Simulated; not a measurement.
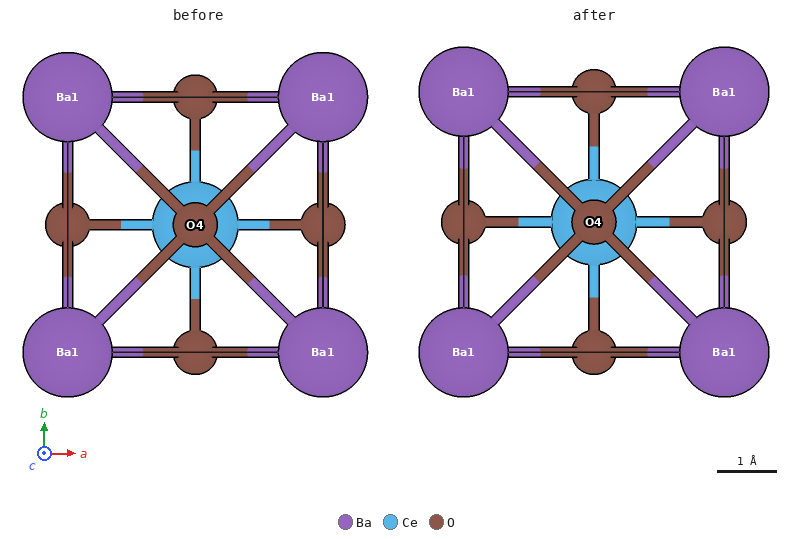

The structure of a crystal of BaCeO₃ (a generated structure, set up in Pm-3m) (coarse preliminary run) before (left) and after (right) a relaxation, at one scale.

A ball-and-stick model of the cell of the calculation, seen along the c axis.

Method: DFT PBE+U, scalar-relativistic, plane waves, PAW. (plane-wave cutoff 420 eV; k-point mesh 4 × 4 × 4; occupations gaussian; smearing width 0.1 eV; U Ce 4.5, O 6.5 eV; no spin polarisation; cell and atoms relaxed; force threshold 0.05 eV/Å; at most 80 steps)

What changed between the two?

Answer. After 3 accepted moves (4 points after the start) the energy has fallen by 30.0 meV per atom. All forces vanish by symmetry, so only the cell relaxes. Pressure: 8.85 GPa at the start and 0.40 GPa at the end. At 1 point the geometry stayed and the basis and grid were re-selected for the new cell (energy shift of 3.9 meV per atom at most each time). The atoms keep their places relative to the cell (all moves are under 0.005 Å). The volume changes by +6.5 %, with a = b = c 4.392 → 4.484 Å (+2.1 %). Among the contacts that change: Ba–O 3.105 → 3.171 Å, Ce–O 2.196 → 2.242 Å. The space group stays Pm-3m (No. 221).

Run time: the PBE+U cell relaxation behind this (5 atoms in its input) took 2.1 s of wall time on 8 threads of Intel Xeon 6975P-C (Granite Rapids), with a peak memory of 0.58 GiB. Command: `dft run input.yaml --threads 8 --pin off --max-ram 14336MiB --backend cpu --events-out ev --progress --plain --runs-dir out`. The host was shared with other jobs. The program was a development build.
